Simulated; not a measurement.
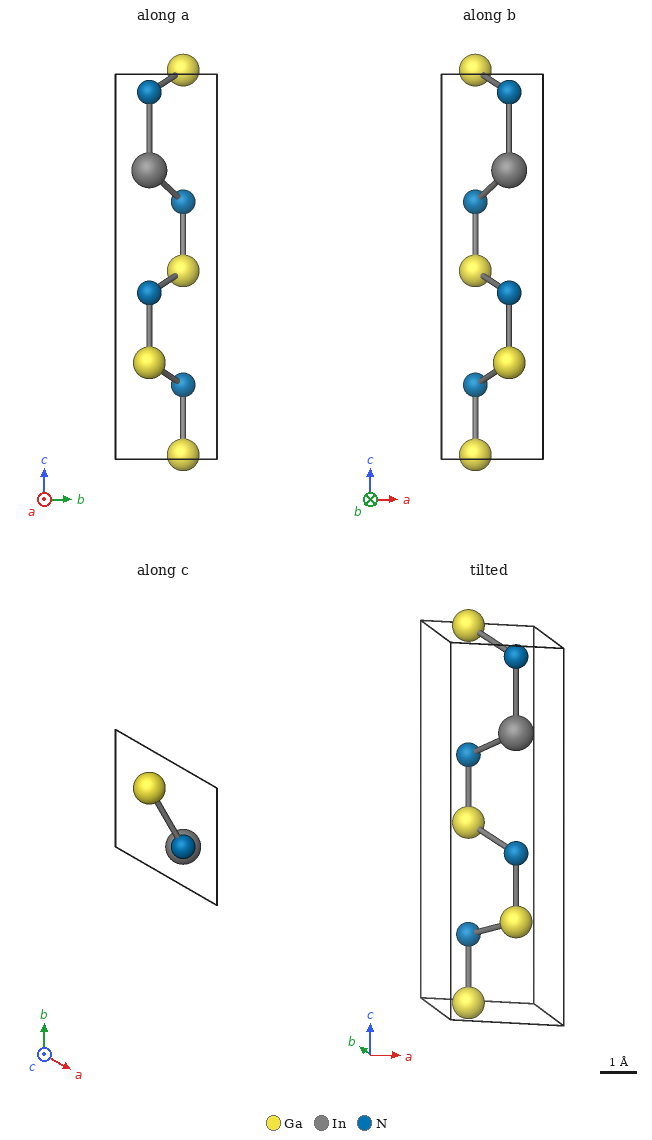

An orthographic ball-and-stick view of the structure, along the a axis, along the b axis, along the c axis and slightly off an axis. Atoms at the boundary of the conventional unit cell (the box) are drawn once for each face, edge or corner they touch.

Lattice parameters: a = 3.2669 Å, b = 3.2669 Å, c = 10.7184 Å, α = 90.000°, β = 90.000°, γ = 120.000°.

Give the structure in the form of a CIF with its space group and independent sites, with free fractional coordinates to two decimals.

```cif
data_structure
_symmetry_space_group_name_H-M 'P 3 m 1'
_symmetry_Int_Tables_number 156
_cell_length_a 3.2669
_cell_length_b 3.2669
_cell_length_c 10.7184
_cell_angle_alpha 90.000
_cell_angle_beta 90.000
_cell_angle_gamma 120.000
_cell_volume 99.07
loop_
_atom_site_label
_atom_site_type_symbol
_atom_site_symmetry_multiplicity
_atom_site_Wyckoff_symbol
_atom_site_fract_x
_atom_site_fract_y
_atom_site_fract_z
_atom_site_occupancy
Ga1 Ga 1 b 0.3333 0.6667 0.01 1
Ga2 Ga 1 b 0.3333 0.6667 0.49 1
Ga3 Ga 1 c 0.6667 0.3333 0.25 1
In1 In 1 c 0.6667 0.3333 0.75 1
N1 N 1 b 0.3333 0.6667 0.19 1
N2 N 1 b 0.3333 0.6667 0.67 1
N3 N 1 c 0.6667 0.3333 0.43 1
N4 N 1 c 0.6667 0.3333 0.95 1
```

Provenance: a structure type filled with these elements by a generator (whether the compound takes this form wasn't checked). Earlier steps of the study, as a rule a relaxation of our own, may have changed the cell and positions, so they can lie some per cent off the listed ones. It was run through an electronic-structure code as a DFT input.
